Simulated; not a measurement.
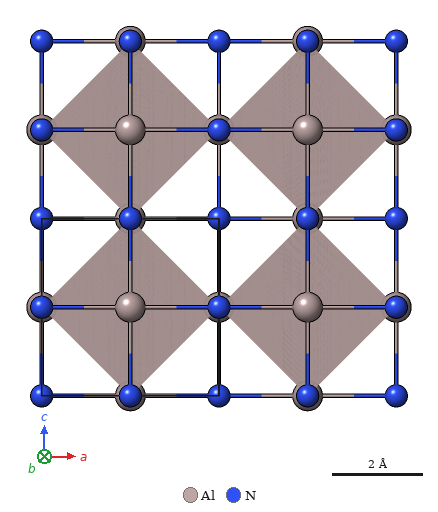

A crystal of AlN (a generated structure, set up in Pm-3m), before the relaxation. Style: polyhedral. Shown: the cell of the calculation, repeated 2 × 1 × 2 with one cell outlined, along the b axis.

Computed with an electronic-structure code, DFT PBE, scalar-relativistic, plane waves, PAW.

Input file:
```yaml
crystal:
  lattice:
    - [3.9771853, 0.0, 0.0]
    - [0.0, 3.9771853, 0.0]
    - [0.0, 0.0, 3.9771853]
  atoms:
    - { symbol: Al, position: [0.5, 0.5, 0.0] }
    - { symbol: Al, position: [0.5, 0.0, 0.5] }
    - { symbol: Al, position: [0.0, 0.5, 0.5] }
    - { symbol: "N", position: [0.0, 0.0, 0.5] }
    - { symbol: "N", position: [0.0, 0.5, 0.0] }
    - { symbol: "N", position: [0.5, 0.0, 0.0] }
basis:
  ecutwfc: 420
kpoints:
  mp_grid: { grid: [10, 10, 10] }
hamiltonian:
  xc: pbe
scf:
  occupations: { method: gaussian, width: 0.1 }
output:
  forces: true
  stress: true
  eigenvalues: true
relax:
  adjacent_minimum: "off"
  f_tol: 0.01
  max_steps: 80
  cell: { stress_tol: 0.05 }
```

Run as
```bash
dft run input.yaml --threads 1 --pin off --max-ram 2048MiB --backend cpu --events-out ev --progress --plain --runs-dir out
```

Q: What does the optimiser find from here?

A: No atom moves by more than 0.005 Å relative to the cell. Cell: a = b = c 3.977 → 3.947 Å (−0.8 %). Volume −2.3 %. Among the contacts that change: Al1–N5 1.989 → 1.974 Å. The space group stays Pm-3m (No. 221). The energy falls by 18.3 meV per cell of the calculation in 4 accepted moves (6 points after the start). All forces vanish by symmetry, so only the cell relaxes. The pressure goes from −4.00 to 0.00 GPa. At 2 points the geometry stayed and the basis and grid were re-selected for the new cell (energy shift of 3.6 meV per cell of the calculation at most each time).

The structure at the end:

```
CELL_PARAMETERS angstrom
3.94701 0.00000 0.00000
0.00000 3.94701 0.00000
0.00000 0.00000 3.94701
ATOMIC_POSITIONS crystal
Al 0.50000 0.50000 0.00000
Al 0.50000 0.00000 0.50000
Al 0.00000 0.50000 0.50000
N 0.00000 0.00000 0.50000
N 0.00000 0.50000 0.00000
N 0.50000 0.00000 0.00000
```

The PBE cell relaxation behind this (6 atoms in its input) needed 29 s (wall time) on one thread of Arm Neoverse V1, with a peak memory of 0.34 GiB. The host was shared with other jobs. The program was a development build.
